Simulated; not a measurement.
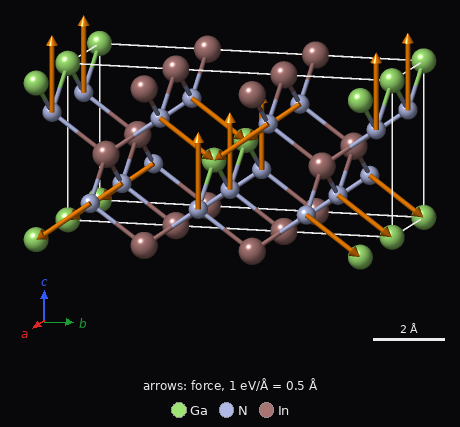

Starting geometry of solid In$_{2}$GaN$_{3}$ (a generated structure, set up in Imm2) with the computed forces as orange arrows. A ball-and-stick model of the conventional cell (2 times the calculation's cell), repeated 2 × 1 × 1 with one cell outlined, seen slightly off an axis. Lengths and directions refer to the drawn axes.

Method: DFT, PBE, plane waves, PAW. Settings: plane-wave cutoff 420 eV; k-point mesh 8 × 8 × 8; occupations fermi dirac; smearing width 0.02 eV; no spin polarisation; cell and atoms relaxed; force threshold 0.005 eV/Å.

What follows when this structure is relaxed?

It isn't relaxed: the largest force vector, on an N atom, is 4.45 eV/Å. The atoms end up moving mostly along the starting forces (cosine between the two patterns 0.99). The atom that moves furthest relative to the cell is an N atom (0.17 Å along +c). By element the largest moves are N 0.17 Å, In 0.03 Å, Ga 0.01 Å. The drawn cell changes as follows: a 3.186 → 3.437 Å (+7.9 %), b 9.557 → 10.357 Å (+8.4 %), c 4.505 → 4.895 Å (+8.7 %); the volume changes by +27.0 %. Among the contacts that change: In–N 1.951 → 2.191 Å, In–N 1.951 → 2.168 Å, Ga–N 1.951 → 2.024 Å, Ga–N 1.951 → 1.967 Å. Bond angles that change, for instance: In–N–In 109.5° → 101.5°, Ga–N–Ga 109.5° → 116.2°, N–Ga–N 109.5° → 116.2°. The space group stays Imm2 (No. 44). Over 8 accepted moves (10 points after the start) the energy falls by 3.565 eV per cell of the calculation. The largest force component goes from 4.5 to 0.0031 eV/Å. Pressure: 61.39 GPa at the start and 0.01 GPa at the end. At 2 points the geometry stayed and the basis and grid were re-selected for the new cell (energy shift of 0.127 eV per cell of the calculation at most each time).

Timing: the PBE relaxation behind this (6 atoms in its input) needed 93 s of wall time on 2 threads of AMD EPYC 7R13 (Zen 3), with a peak memory of 0.56 GiB. Command: `dft run input.yaml --threads 2 --pin off --max-ram 20275MiB --backend cpu --events-out ev --progress --plain --runs-dir out`. The host was shared, so the time is rough. The program was a development build.
